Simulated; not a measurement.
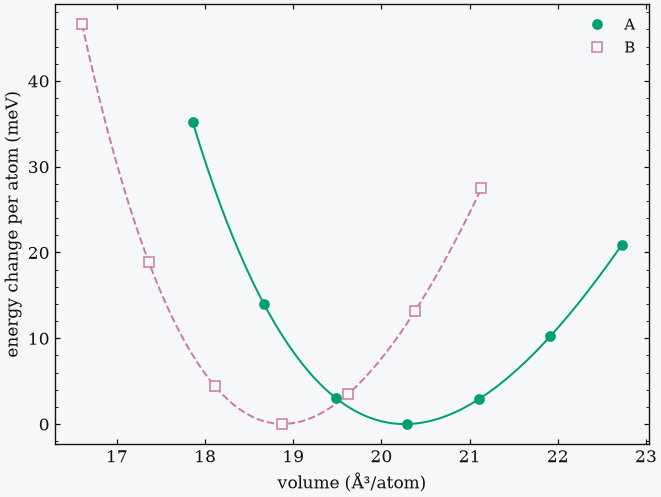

The figure compares two calculations of the energy against volume, each curve from its own zero. The first is for Zn, space group Pm-3m (No. 221).

The cell holds 1 atom.

Calculation: plane-wave DFT, scalar-relativistic PAW made under PBE with cores redone for the functional, no dispersion; the given relaxed cell is scaled uniformly, energy at zero smearing counts from the unscaled cell, pressure at the given Fermi-Dirac smearing is positive in compression. Level: revPBE, no spin polarisation.

```
       setting     value
   wave cutoff    420 eV
smearing width    0.1 eV
        k mesh  13×13×13
```

In the second, the level changes from revPBE to BLYP, each curve being scaled from that level's own relaxed cell.

Which of A and B is the second calculation, and what did the change do?

A. The equilibrium volume rises from 18.88 to 20.26 Å³/atom (+7.3 %) and the bulk modulus falls from 41.5 to 29.4 GPa (−29 %).

V0 and the bulk modulus come from third-order Birch–Murnaghan fits.

Time and hardware: 14 timed runs behind this took 0.41 to 1 s of wall time each (median 0.61 s), on 2 threads of Intel Xeon 6975P-C (Granite Rapids) or Intel Xeon Platinum 8259CL (Skylake/Cascade Lake). The hosts were shared, so the times are rough. The program was a development build.
